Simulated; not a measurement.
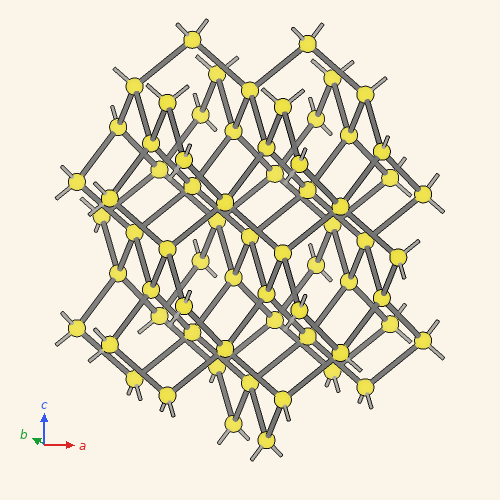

A cut-out of a periodic net derived from a crystal structure. Nodes are coloured by topological kind. Edges to nodes outside the piece are drawn as stubs.

Q: What net is this?

A: A uninodal 4-connected, three-periodic net. It is the qtz net, known from quartz.

Q: Give point symbol and coordination sequence.

A: 6^4.8^2, sequence 4, 12, 30, 52, 80, 116.

Where the net comes from. The compound is MgO (space group P6_422, No. 181), taken as the input geometry of an electronic-structure calculation (not necessarily at equilibrium); the starting structure was generated, so it need not be a known form of this composition. Bonds are taken as Mg–O below 2.3 Å; no other contact counts. Simplification: prune 0- and 1-connected atoms, fold 2-connected ones into links. Mg and O are 4-connected nodes.

The PBE single point behind this (6 atoms in its input) took 83 s of wall time on one thread of Arm Neoverse V2, with a peak memory of 0.44 GiB. The host was shared with other jobs. The program was a development build.
